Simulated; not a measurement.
# What a change does: single-point calculation on Mn3WO6

System: Mn3WO6 (R3, 10 atoms in the cell).
Method of run A: DFT r2SCAN, scalar-relativistic, plane waves, PAW, spin-polarised.

Text and figures count atoms from 1; the logs count them from 0 in places.

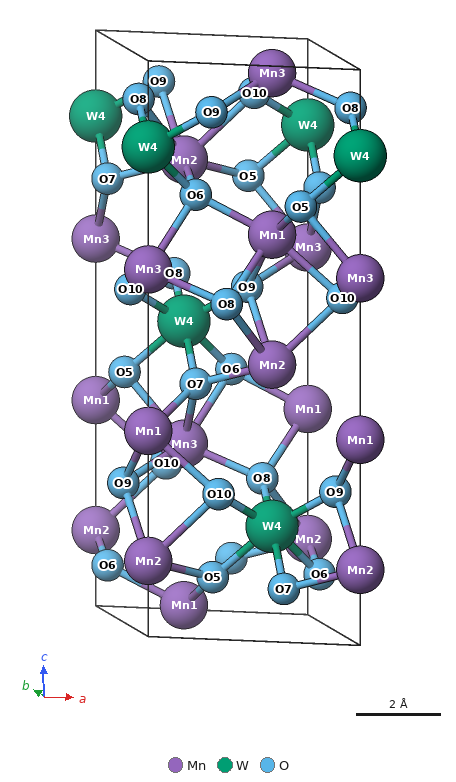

Fig. 1: The structure (ball-and-stick view of the cell 3 times as large as that of the calculation, set on its symmetry axes, seen slightly off an axis; atoms are numbered from 1 in the order of the input). Near neighbours in the crystal (not all of them lie inside the picture): Mn has 6 O at 2.06 to 2.39 Å; W has 6 O at 1.88 to 2.00 Å; O has 3 Mn at 2.06 to 2.39 Å and 1 W at 1.88 to 2.00 Å.

The input, run A:
```yaml
crystal:
  lattice:
    - [2.6545465922, 1.5326031912, 4.6618175301]
    - [-2.6545465922, 1.5326031912, 4.6618175301]
    - [0.0, -3.0652063775, 4.6618175317]
  atoms:
    - { symbol: Mn, position: [0.3572455103, 0.3572455103, 0.3572455103], spin: 5.0 }
    - { symbol: Mn, position: [0.1314513778, 0.1314513778, 0.1314513778], spin: 5.0 }
    - { symbol: Mn, position: [0.6377910902, 0.6377910902, 0.6377910902], spin: -5.0 }
    - { symbol: W, position: [0.8506819465, 0.8506819465, 0.8506819465] }
    - { symbol: O, position: [0.4813938618, 0.0498570542, 0.7405783067] }
    - { symbol: O, position: [0.0498570542, 0.7405783067, 0.4813938618] }
    - { symbol: O, position: [0.7405783067, 0.4813938618, 0.0498570542] }
    - { symbol: O, position: [0.9514626611, 0.206805222, 0.5927319694] }
    - { symbol: O, position: [0.206805222, 0.5927319694, 0.9514626611] }
    - { symbol: O, position: [0.5927319694, 0.9514626611, 0.206805222] }
basis:
  ecutwfc: 500
  ecutrho_ratio: 4
kpoints:
  mp_grid: { grid: [6, 6, 6] }
hamiltonian:
  xc: r2scan
scf:
  occupations: { method: gaussian, width: 0.05 }
  lower_state_search: "off"
output:
  forces: true
  stress: true
  eigenvalues: true
  populations: true
magnetization:
  spin_polarized: true
```

Launched with:
```bash
dft run input.yaml --threads 8 --pin off --max-ram 22528MiB --backend cpu --events-out ev --progress --plain --runs-dir out
```

Hardware: 8 threads of Arm Neoverse V1, 24 GiB of memory available, shared host.

Output, shortened to warnings, some set-up lines, iterations and results (run A):
```
Basis set: ecut = 500 eV, 2891 PW (Γ), exchange–correlation on 180×180×180 points (64 copies of the dense FFT grid, shifted against one another)
Symmetry: 3 space group operations
k-points: 40 of 216 (time reversal used)
Initial density: superposition of atomic densities (chi_scale 0.1, normalization cell, long waves kept (reshape's long-wave potential 0.04 eV rms))
[...]
SCF iter   1: F=-25474.783772 eV  HF=-25540.215636 eV  |F-HF|=6.54e1  |Δ(HF+E_count)|=         —  Δρ=1.17e-1 (↑1.13e-1 ↓1.17e-1)  dr2=7.21e1  dr2_τ=2.52e-1  dr2_m=5.85e-1  …
SCF iter   2: F=-25519.410187 eV  HF=-25528.169226 eV  |F-HF|=8.76e0  |Δ(HF+E_count)|=    1.20e1  Δρ=4.30e-2 (↑4.30e-2 ↓3.94e-2)  dr2=1.21e1  dr2_τ=1.80e-1  dr2_m=7.94e-2  …
SCF iter   3: F=-25525.437574 eV  HF=-25526.294697 eV  |F-HF|=8.57e-1  |Δ(HF+E_count)|=    1.87e0  Δρ=1.91e-2 (↑1.87e-2 ↓1.91e-2)  dr2=1.98e0  dr2_τ=6.41e-2  dr2_m=1.59e-2  …
SCF iter   4: F=-25526.263716 eV  HF=-25526.234575 eV  |F-HF|=2.91e-2  |Δ(HF+E_count)|=   6.01e-2  Δρ=1.28e-2 (↑1.28e-2 ↓1.23e-2)  dr2=3.91e-1  dr2_τ=2.05e-2  dr2_m=1.46e-2  …
SCF iter   5: F=-25526.259555 eV  HF=-25526.377200 eV  |F-HF|=1.18e-1  |Δ(HF+E_count)|=   1.43e-1  Δρ=6.41e-3 (↑6.33e-3 ↓6.41e-3)  dr2=2.34e-1  dr2_τ=4.42e-3  dr2_m=7.06e-3  …
[... 8 lines ...]
SCF iter  14: F=-25526.394998 eV  HF=-25526.394998 eV  |F-HF|=5.68e-7  |Δ(HF+E_count)|=   1.91e-6  Δρ=1.37e-5 (↑1.36e-5 ↓1.37e-5)  dr2=5.78e-7  dr2_τ=1.47e-8  dr2_m=2.58e-8  …
SCF iter  15: F=-25526.394999 eV  HF=-25526.394998 eV  |F-HF|=3.54e-7  |Δ(HF+E_count)|=   4.12e-7  Δρ=9.53e-6 (↑9.53e-6 ↓9.18e-6)  dr2=2.30e-7  dr2_τ=4.68e-9  dr2_m=5.17e-9  …
SCF iter  16: F=-25526.394999 eV  HF=-25526.394998 eV  |F-HF|=1.22e-7  |Δ(HF+E_count)|=   2.73e-7  Δρ=5.82e-6 (↑5.82e-6 ↓5.41e-6)  dr2=8.75e-8  dr2_τ=1.73e-9  dr2_m=7.84e-10  …
SCF iter  17: F=-25526.394999 eV  HF=-25526.394999 eV  |F-HF|=3.72e-9  |Δ(HF+E_count)|=   1.31e-7  Δρ=1.99e-6 (↑1.87e-6 ↓1.99e-6)  dr2=1.05e-8  dr2_τ=2.27e-10  dr2_m=1.37e-10 …
SCF 1 converged in 17 iterations: F = -25526.394999 eV  dr2 = 1.05e-8
this state was not tested for a lower state beside it, because the mixer in use, unlike msr1, does not test its closes by its own steps (another_mixer; see scf.mixing.algorithm and scf.lower_state_search)
SCF converged after 17 iterations
Magnetization: 5.0000 μB (50.0000 up, 45.0000 down)
Absolute magnetization: 14.3010 μB (∫|ρ↑−ρ↓|, with the PAW one-centre terms)
Spin contamination: 4.9259 ħ² per cell (⟨S²⟩ above its minimum at these occupations)
Per-site moments (μB) at R_I (Å): [(4.05095334095664, 0.8555565957047333), (4.051296639661867, 0.8482471714824458), (-4.0901823652618825, 0.8733095156737155), (0.040069108513519844, 0.7763903804412687), (0.04079124874637905, 0.823914441880433), (0.040791248746379266, 0.823914441880433), …
Free energy (F): -25526.394999 eV
Harris-Foulkes:  -25526.394999 eV  (|F-HF|=3.72e-9)
Internal energy: -25526.394999 eV  (E = F + TS)
E sigma→0 (E₀):  -25526.394999 eV
Fermi energy:    12.126918 eV
--- Per-component energies (eV) ---
  E_band       = -1140.657671
  E_kinetic    = 2401.954126
  E_local      = -9279.099958  (includes V_loc(G=0)·N_el)
  E_nonlocal   = 1054.080280
  E_hartree    = 3648.806410
  E_xc         = -1008.419159
  E_vxc        = -1362.325142  (∫ρ·V_xc dr)
  E_paw        = -13510.255122  (= ΣΔE_a)
  E_vpaw       = -1338.956831  (= ΣTr[D̂ρ^β])
  E_aug_tail   = 0.006061  (compensation charges beyond the density's cutoff)
  E_vtau       = 86.066494  (kinetic-family band-sum trace: ∫τ·v_τ [+ j·A + Jᵃ·Aᵃ] dr)
  E_ewald      = -8831.838912
  E_core_change = -1.628724  (= ΣΔE_core)
  E_smearing   = -0.000000  (= −TS)
  E_closure    = -0.000000  (closes the sum)
  Σ components = -25526.394999   (vs F -25526.394999, Δ=0.00e0)
--- Forces (eV/Å), atoms counted from 1 ---
  atom   1  Mn     0.00000000    -0.00000000    -0.01213983
  atom   2  Mn     0.00000000     0.00000000     0.03385874
  atom   3  Mn    -0.00000000     0.00000000     0.20815137
  atom   4  W      0.00000000    -0.00000000    -0.06209304
  atom   5  O     -0.04650546    -0.04516361    -0.04217033
  atom   6  O     -0.01586010     0.06285672    -0.04217033
  atom   7  O      0.06236556    -0.01769311    -0.04217033
  atom   8  O     -0.04422522    -0.01978193    -0.01375572
  atom   9  O      0.00498096     0.04819113    -0.01375572
  atom  10  O      0.03924426    -0.02840920    -0.01375572
  max |Σ_I F_I| component: 9.18e-7 eV/Å
--- Stress (GPa, compression-positive) ---
       -1.173200       0.000003      -0.000000
       -0.000003      -1.173200       0.000000
        0.000000       0.000000      -0.485547
[...]
```

The input of run B differs as follows (lines with − go, lines with + come):
```diff
-    - { symbol: Mn, position: [0.1314513778, 0.1314513778, 0.1314513778], spin: 5.0 }
+    - { symbol: Mn, position: [0.1314513778, 0.1314513778, 0.1314513778], spin: -5.0 }
```

How does run B compare with run A?

With the same functional and potentials, run B lies 2.4 meV per atom lower. The gap on the mesh goes from 1.15 to 1.53 eV. The net moment of the cell goes from 5.00 to −5.00 μB. The pressure goes from −0.94 to −1.12 GPa. The largest force goes from 0.208 to 0.129 eV/Å. The SCF takes 16 iterations against 17.

Output, shortened to warnings, some set-up lines, iterations and results (run B):
```
Basis set: ecut = 500 eV, 2891 PW (Γ), exchange–correlation on 180×180×180 points (64 copies of the dense FFT grid, shifted against one another)
Symmetry: 3 space group operations
k-points: 40 of 216 (time reversal used)
Initial density: superposition of atomic densities (chi_scale 0.1, normalization cell, long waves kept (reshape's long-wave potential 0.04 eV rms))
[...]
SCF iter   1: F=-25473.688723 eV  HF=-25540.237704 eV  |F-HF|=6.65e1  |Δ(HF+E_count)|=         —  Δρ=1.18e-1 (↑1.13e-1 ↓1.18e-1)  dr2=7.32e1  dr2_τ=2.47e-1  dr2_m=5.72e-1  …
SCF iter   2: F=-25519.543866 eV  HF=-25528.176522 eV  |F-HF|=8.63e0  |Δ(HF+E_count)|=    1.21e1  Δρ=4.33e-2 (↑3.89e-2 ↓4.33e-2)  dr2=1.19e1  dr2_τ=1.83e-1  dr2_m=8.12e-2  …
SCF iter   3: F=-25525.401474 eV  HF=-25526.342554 eV  |F-HF|=9.41e-1  |Δ(HF+E_count)|=    1.83e0  Δρ=1.93e-2 (↑1.91e-2 ↓1.93e-2)  dr2=2.08e0  dr2_τ=6.25e-2  dr2_m=1.65e-2  …
SCF iter   4: F=-25526.066967 eV  HF=-25526.329390 eV  |F-HF|=2.62e-1  |Δ(HF+E_count)|=   1.32e-2  Δρ=1.39e-2 (↑1.39e-2 ↓1.34e-2)  dr2=8.66e-1  dr2_τ=1.27e-2  dr2_m=3.53e-3  …
SCF iter   5: F=-25526.381991 eV  HF=-25526.339573 eV  |F-HF|=4.24e-2  |Δ(HF+E_count)|=   1.02e-2  Δρ=7.46e-3 (↑7.27e-3 ↓7.46e-3)  dr2=1.61e-1  dr2_τ=2.96e-3  dr2_m=1.67e-3  …
[... 7 lines ...]
SCF iter  13: F=-25526.418734 eV  HF=-25526.418735 eV  |F-HF|=4.02e-7  |Δ(HF+E_count)|=   2.13e-6  Δρ=2.90e-5 (↑2.90e-5 ↓2.80e-5)  dr2=2.61e-6  dr2_τ=5.08e-8  dr2_m=6.26e-8  …
SCF iter  14: F=-25526.418735 eV  HF=-25526.418734 eV  |F-HF|=9.69e-7  |Δ(HF+E_count)|=   8.73e-7  Δρ=1.40e-5 (↑1.40e-5 ↓1.38e-5)  dr2=4.03e-7  dr2_τ=1.15e-8  dr2_m=8.86e-9  …
SCF iter  15: F=-25526.418735 eV  HF=-25526.418735 eV  |F-HF|=3.58e-7  |Δ(HF+E_count)|=   7.06e-7  Δρ=9.18e-6 (↑9.18e-6 ↓8.96e-6)  dr2=1.82e-7  dr2_τ=4.04e-9  dr2_m=3.59e-9  …
SCF iter  16: F=-25526.418735 eV  HF=-25526.418735 eV  |F-HF|=1.67e-9  |Δ(HF+E_count)|=   3.96e-7  Δρ=2.67e-6 (↑2.64e-6 ↓2.67e-6)  dr2=1.88e-8  dr2_τ=3.98e-10  dr2_m=4.83e-10 …
SCF 1 converged in 16 iterations: F = -25526.418735 eV  dr2 = 1.88e-8
this state was not tested for a lower state beside it, because the mixer in use, unlike msr1, does not test its closes by its own steps (another_mixer; see scf.mixing.algorithm and scf.lower_state_search)
SCF converged after 16 iterations
Magnetization: -5.0000 μB (45.0000 up, 50.0000 down)
Absolute magnetization: 14.2471 μB (∫|ρ↑−ρ↓|, with the PAW one-centre terms)
Spin contamination: 4.9167 ħ² per cell (⟨S²⟩ above its minimum at these occupations)
Per-site moments (μB) at R_I (Å): [(4.025704750289154, 0.8555565957047333), (-4.047367833267037, 0.8482471714824458), (-4.114257606202102, 0.8733095156737155), (-0.004324604284351961, 0.7763903804412687), (-0.037775049513020256, 0.823914441880433), (-0.037775049513020596, 0.823914441880433), …
Free energy (F): -25526.418735 eV
Harris-Foulkes:  -25526.418735 eV  (|F-HF|=1.67e-9)
Internal energy: -25526.418735 eV  (E = F + TS)
E sigma→0 (E₀):  -25526.418735 eV
Fermi energy:    11.958020 eV
--- Per-component energies (eV) ---
  E_band       = -1141.354210
  E_kinetic    = 2401.769164
  E_local      = -9278.091048  (includes V_loc(G=0)·N_el)
  E_nonlocal   = 1053.835265
  E_hartree    = 3648.006031
  E_xc         = -1008.401642
  E_vxc        = -1362.300584  (∫ρ·V_xc dr)
  E_paw        = -13510.074929  (= ΣΔE_a)
  E_vpaw       = -1338.655176  (= ΣTr[D̂ρ^β])
  E_aug_tail   = 0.006061  (compensation charges beyond the density's cutoff)
  E_vtau       = 86.064751  (kinetic-family band-sum trace: ∫τ·v_τ [+ j·A + Jᵃ·Aᵃ] dr)
  E_ewald      = -8831.838912
  E_core_change = -1.628724  (= ΣΔE_core)
  E_smearing   = -0.000000  (= −TS)
  E_closure    = 0.000000  (closes the sum)
  Σ components = -25526.418735   (vs F -25526.418735, Δ=0.00e0)
--- Forces (eV/Å), atoms counted from 1 ---
  atom   1  Mn     0.00000000     0.00000000     0.12928431
  atom   2  Mn     0.00000000    -0.00000000    -0.01179854
  atom   3  Mn    -0.00000000     0.00000000     0.10168563
  atom   4  W      0.00000000     0.00000000     0.07317513
  atom   5  O     -0.11855088     0.00747054    -0.04741641
  atom   6  O      0.06574512     0.09893281    -0.04741641
  atom   7  O      0.05280577    -0.10640334    -0.04741641
  atom   8  O      0.00558097    -0.05875774    -0.05002963
  atom   9  O     -0.05367618     0.02454561    -0.05002963
  atom  10  O      0.04809521     0.03421213    -0.05002963
  max |Σ_I F_I| component: 8.42e-6 eV/Å
--- Stress (GPa, compression-positive) ---
       -1.454163       0.000002      -0.000000
       -0.000002      -1.454163       0.000000
        0.000000       0.000000      -0.449391
[...]
```

The two runs side by side:

| quantity | run A | run B |
| --- | --- | --- |
| outcome | converged | converged |
| free energy per atom (eV) | −2552.6395 | −2552.6419 |
| gap on the mesh (eV) | 1.15 | 1.53 |
| net moment of the cell (μB) | 5.00 | −5.00 |
| absolute moment of the cell (μB) | 14.30 | 14.25 |
| pressure (GPa) | −0.94 | −1.12 |
| largest force (eV/Å) | 0.208 | 0.129 |
| SCF iterations | 17 | 16 |
| irreducible k-points | 40 | 40 |
| plane waves at Γ | 2891 | 2891 |
| wall time (shared host) | 32 s | 31 s |

For both runs: Warnings: the state was not tested for a lower one. Semilocal DFT without U tends to delocalise the d electrons of such compounds and to underestimate the gap. Spin–orbit coupling is left out, which matters for W.
